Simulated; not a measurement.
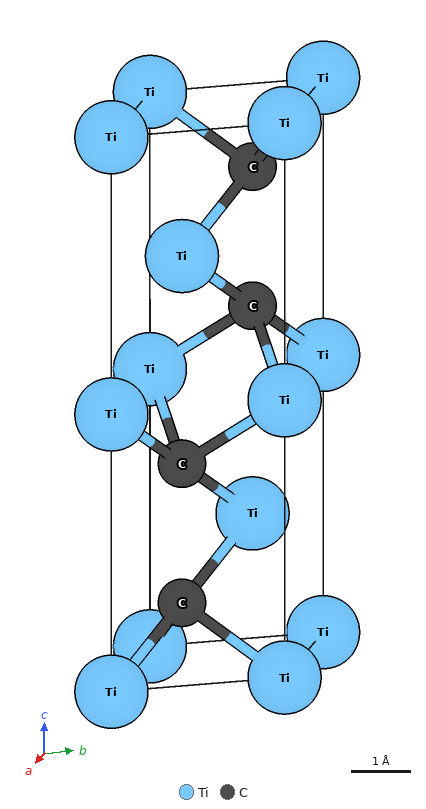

Figure: ball-and-stick view slightly off an axis. The parallelepiped is the conventional unit cell. Cell: a = 3.10 Å, b = 3.10 Å, c = 9.78 Å, α = 90.00°, β = 90.00°, γ = 120.00°.

It goes back to a structure type filled with these elements by a generator (whether the compound takes this form wasn't checked). Earlier steps of the study may have refined or changed the cell and positions. It went into a calculation with the program.

### State composition, symmetry and coordination.

The formula is TiC. The structure has P6_3/mmc (No. 194) symmetry and a primitive hexagonal lattice. Content of the cell: 4 Ti, 4 C (Z = 4). Ti is linked to six C at about 2.2 Å. C is linked to six Ti in an octahedral arrangement at about 2.2 Å. Not all metal-metal contacts are counted. The bonds build a three-dimensional framework.

Level of theory: DFT r2SCAN, scalar-relativistic, plane waves, PAW. Settings were 500 eV cutoff, k-point mesh 12×12×4, Gaussian smearing of 0.1 eV, no spin polarisation.

### What does the calculation say: metal or gapped?

A metal: bands cross the Fermi level.

### Give the Bader charge of each element.

Ti +1.74 to +1.77 e; C -1.76 e.

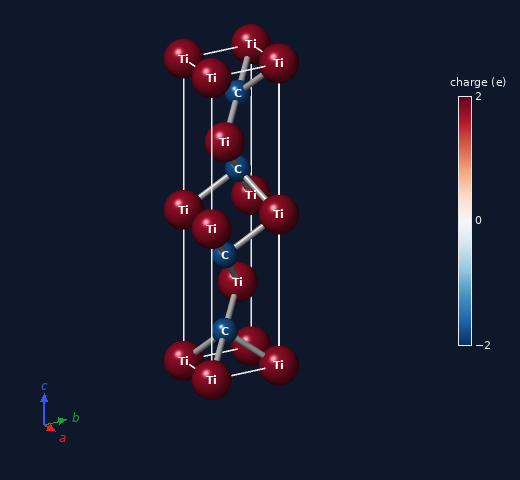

The atoms coloured by those charges. The run's cell of 8 atoms is drawn.

### Is this an equilibrium geometry for the method given?

No. The largest force is 0.06 eV/Å, on C. The pressure is -1.0 GPa. The stress isn't hydrostatic: its largest component is 1.7 GPa in size.

The r2SCAN single point behind this (8 atoms in its input) took 2.9 min on one thread of Intel Xeon Platinum 8259CL (Skylake/Cascade Lake), with a peak memory of 0.82 GiB. Command: `dft run input.yaml --threads 1 --pin off --max-ram 2048MiB --backend cpu --events-out ev --progress --plain --runs-dir out`. The host was shared with other jobs. The program was a development build.
